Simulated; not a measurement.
KLuS2 (4 atoms in the cell), run with an electronic-structure code.

```
crystal:
  lattice:
    - [1.986899628607, 1.147137035412, 7.349825705903]
    - [-1.986899628607, 1.147137035412, 7.349825705903]
    - [0.0, -2.294274070875, 7.349825705895]
  atoms:
    - { symbol: K, position: [0.5, 0.5, 0.5] }
    - { symbol: Lu, position: [0.0, 0.0, 0.0] }
    - { symbol: S, position: [0.2671107166, 0.2671107166, 0.2671107166] }
    - { symbol: S, position: [0.7328892834, 0.7328892834, 0.7328892834] }
basis:
  ecutwfc: 420
  ecutrho_ratio: 4
kpoints:
  mp_grid: { grid: [10, 10, 10] }
hamiltonian:
  xc: pbe
  hubbard: { sites: [{ species: K, l: p, u_eff: 20.0 }] }
scf:
  occupations: { method: gaussian, width: 0.05 }
  max_iter: 75
output:
  forces: true
  stress: true
```

Run as:
```bash
dft run input.yaml --threads 2 --pin off --max-ram 2662MiB --backend cpu --events-out ev --progress --plain --runs-dir out
```

### What does the convergence history look like?

It converged, after 10 iterations. The residual falls at every step. From the first spectrum the program read the system as an insulator and chose the Resta preconditioner. The input holds a fault (an enormous or negative U). The SCF closed all the same, which doesn't make the results meaningful for the real system.

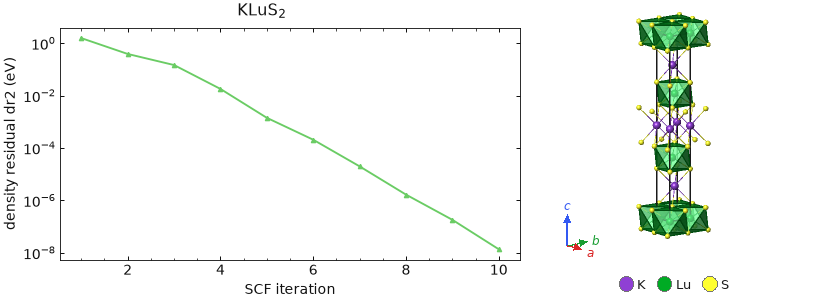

Beside the plot: the structure in its conventional cell.

SCF iterations of a calculation: density residual dr2.
